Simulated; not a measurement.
System: CsH (wurtzite type before relaxing), space group P6_3/mmc, 4 atoms in the cell, relaxed with r2SCAN; a = 5.339 Å, c = 6.352 Å (hexagonal axes). Starting point: PBE, built-in PAW set, no spin polarisation, no spin-orbit coupling, 6×6×2 k mesh, 420 eV cutoff, fixed occupations. Many-body step: G0W0 with empty bands 254, screening cutoff 80 eV and frequency treatment contour deformation.

In PBE the smallest gap over these k points is 2.97 eV, with direct gaps of 3.08 eV at L, 3.47 eV at (0.00, 0.33, 0.00) and 3.59 eV at H.

What does G0W0 give?

Answer. Over the k points that were corrected, the smallest gap goes from 2.97 eV in PBE (H to (0.00, 0.33, 0.00)) to 4.69 eV in G0W0 (H to (0.00, 0.33, 0.00)), a change of +1.72 eV (+58 %). Counted from the valence top, the lowest empty level moves by +1.83 eV at L, +1.72 eV at (0.00, 0.33, 0.00) and +1.76 eV at H; over the 13 points that were corrected the shifts run from +1.66 to +1.88 eV: a spread of 0.22 eV on a mean of 1.77 eV, so one scissor shift describes this level only roughly. The quasiparticle weight (renormalisation factor) lies between 0.72 and 0.82 for the top filled and first empty levels.

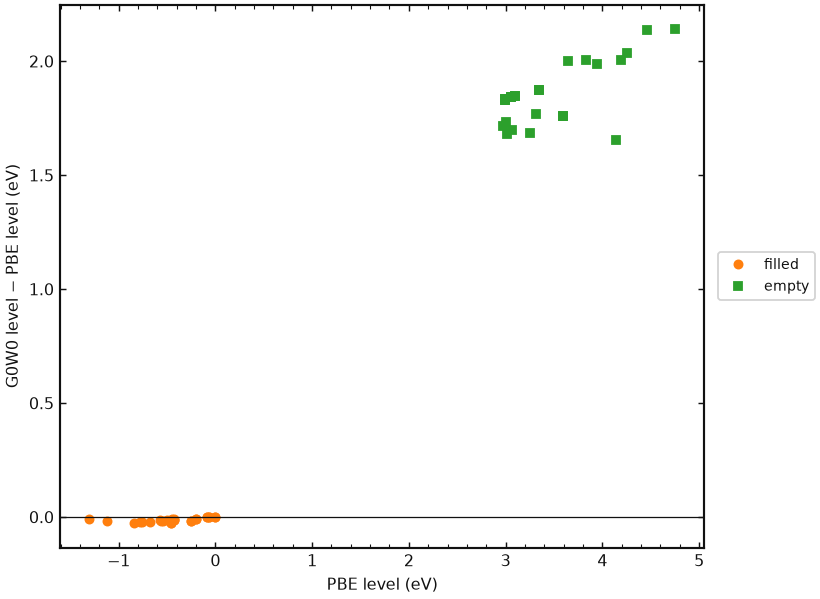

Change of each level from PBE to G0W0 against its PBE energy, both sets counted from their own valence top.

```csv
k point,PBE direct gap (eV),G0W0 direct gap (eV)
L,3.08,4.91
"(0.00, 0.33, 0.00)",3.47,5.20
H,3.59,5.35
```

The k mesh is coarse (spacing up to 0.49 Å⁻¹), so the values aren't converged. Spin-orbit coupling is left out, which matters for Cs. The usual form of CsH is rocksalt. Bands, cutoffs and mesh are finite, so these values aren't at the basis limit.

Timing: the run behind this (4 atoms in its input) took 1.7 min on 2 threads of Arm Neoverse V2, with a peak memory of 0.74 GiB. Command: `dft run input.yaml --threads 2 --pin off --max-ram 3686MiB --backend cpu --events-out ev --progress --plain --runs-dir out`. The host was shared, so the time is rough. The program was a development build.
